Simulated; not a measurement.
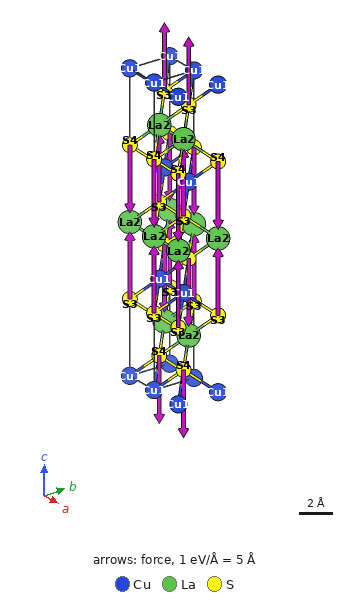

Starting geometry of solid LaCuS2 (a generated structure, set up in R-3m) with the computed forces as purple arrows. Style: ball-and-stick. Shown: the conventional cell (3 times the calculation's cell), repeated 2 × 1 × 1 with one cell outlined, slightly off an axis. Lengths and directions refer to the drawn axes.

These are results of an electronic-structure code, DFT, PBEsol, plane waves, PAW, not measurements. Settings: plane-wave cutoff 420 eV; k-point mesh 6 × 6 × 6; occupations fermi dirac; smearing width 0.03 eV; no spin polarisation; cell and atoms relaxed; force threshold 0.01 eV/Å; at most 120 steps.

Q: Is this structure relaxed? If not, where do the atoms go?

A: It isn't relaxed: the largest force vector, on S atoms, is 0.88 eV/Å. The atoms end up moving mostly along the starting forces (cosine between the two patterns 1.00). The largest moves relative to the cell, 0.19 Å, are those of S3 and S4. S4 goes along −c. Cu and La stay in place. The drawn cell changes as follows: a = b 4.007 → 4.091 Å (+2.1 %), c 19.629 → 16.495 Å (−16.0 %); the volume changes by −12.4 %. Near-neighbour distances that change, for instance: Cu1–S3 2.833 → 2.643 Å. Bond angles that change, for instance: Cu1–S4–Cu1 90.0° → 101.4°, S3–Cu1–S4 90.0° → 78.6°, S3–Cu1–S3 90.0° → 101.4°. The space group stays R-3m (No. 166). Over 5 accepted moves (6 points after the start) the energy falls by 163 meV per atom. Largest force component: 0.88 eV/Å at the start, 0.0029 eV/Å at the end. Pressure: −3.06 GPa at the start and 0.00 GPa at the end. The SCF was repeated once at an unchanged geometry on a basis and grid sized afresh for the cell, which shifted the energy by 0.3 meV per atom at most.

Timing: the PBEsol relaxation behind this (4 atoms in its input) needed 42 s on 2 threads of Intel Xeon at 2.5 GHz (Skylake/Cascade Lake), with a peak memory of 0.46 GiB. The command was `dft run input.yaml --threads 2 --pin off --max-ram 2211MiB --backend cpu --events-out ev --progress --plain --runs-dir out`. The host was shared with other jobs. The program was a development build.
